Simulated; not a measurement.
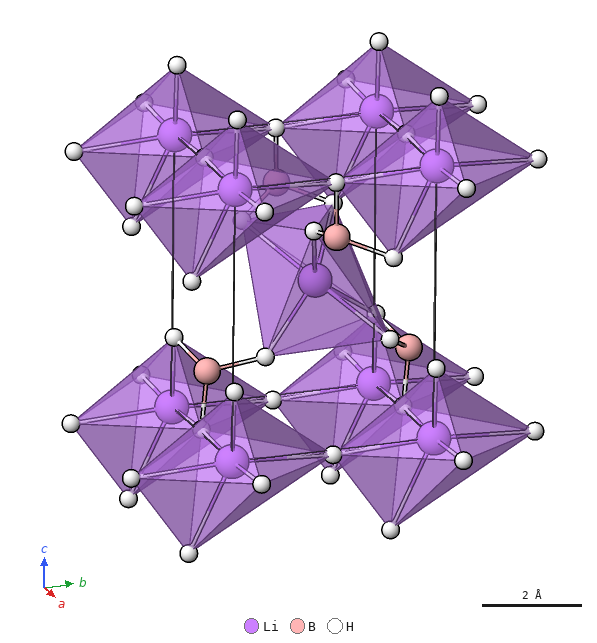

View slightly off an axis, drawn as a polyhedral model. The unit cell is outlined; an atom on or near a face, edge or corner is repeated at each equivalent position. A few atoms beyond the faces are included.

LiBH₄, a = 4.245 Å, b = 4.256 Å, c = 5.792 Å, α = 87.75°, β = 87.89°, γ = 89.24°. The structure was taken from a structure type filled with these elements by a generator (whether the compound takes this form wasn't checked). Earlier steps of the study may have refined or changed the cell and positions. It was run through an electronic-structure code as a DFT input.

This one geometry was computed with an electronic-structure code (DFT, plane waves, PAW) at three levels of theory: r2SCAN, LDA and PBE.

> Which level gives the highest pressure at this volume, and what does that say about its equilibrium volume?

Highest: PBE (0.0 GPa), which points to the largest equilibrium volume. Lowest, with the smallest volume: LDA (-1.8 GPa). Levels within 0.5 GPa of each other can't be told apart.

> How does the band gap change with the level of theory?

LDA: a gap of 5.68 eV, indirect; PBE: a gap of 6.14 eV, indirect; r2SCAN: a gap of 6.58 eV, indirect.

> Collect the results in a table.

| level | cutoff (eV) | k-mesh of the run's cell | gap (eV) | pressure (GPa) |
| --- | --- | --- | --- | --- |
| r2SCAN | 500 | 6×6×4 | 6.58 | -1.0 |
| LDA | 420 | 6×6×4 | 5.68 | -1.8 |
| PBE | 420 | 6×6×4 | 6.14 | 0.0 |

Gaps are taken on the k-mesh, the band path or extra points of each run.

Wall times with 12 atoms in the input: PBE single point, 33 s; LDA single point, 36 s; r2SCAN single point, 66 s. They ran on 4 threads of Arm Neoverse V1. Launch command: `dft run input.yaml --threads 4 --pin off --max-ram 8192MiB --backend cpu --events-out ev --progress --plain --runs-dir out`. Each time covers all that its run computed. The hosts were shared, and the program was a development build.
